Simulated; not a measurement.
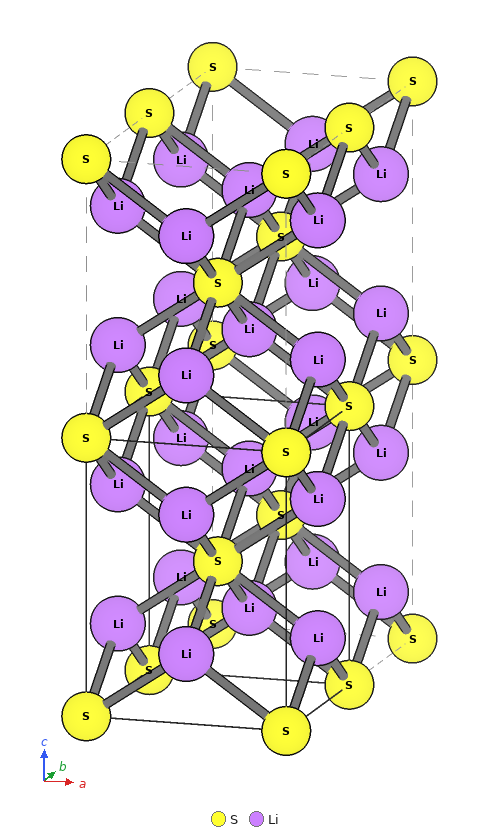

Drawn in the ball-and-stick manner and seen slightly off an axis. One conventional unit cell is drawn solid; the view covers 1×2×2 cells.

Li2S, space group I4/mmm (No. 139), a = 4.12 Å, b = 4.12 Å, c = 5.63 Å, α = 90.00°, β = 90.00°, γ = 90.00°.

Theory: DFT, HSE06, plane waves, PAW. Numerical settings: a 420 eV plane-wave basis, k-points about 0.31 Å⁻¹ apart, no spin polarisation.

How large a gap does the method give, if there is one?

Answer. An insulator at this level, with a gap of 4.19 eV, indirect; the smallest direct gap is 5.06 eV.

How far is the cell from zero pressure?

Answer. The computed pressure is -1.9 GPa (stretched: it would shrink). The stress isn't hydrostatic: its largest component is 2.7 GPa in size.

Provenance: a structure type filled with these elements by a generator (whether the compound takes this form wasn't checked). The cell was then strained or its atoms displaced on purpose. An electronic-structure calculation with the program was run on it.

Timing: the HSE06 single point behind this (3 atoms in its input) took 51 s of wall time on 2 threads of Arm Neoverse V1. Command: `dft run input.yaml --threads 2 --pin off --max-ram 2211MiB --backend cpu --events-out ev --progress --plain --runs-dir out`. The host was shared, so the time is rough. The program was a development build.
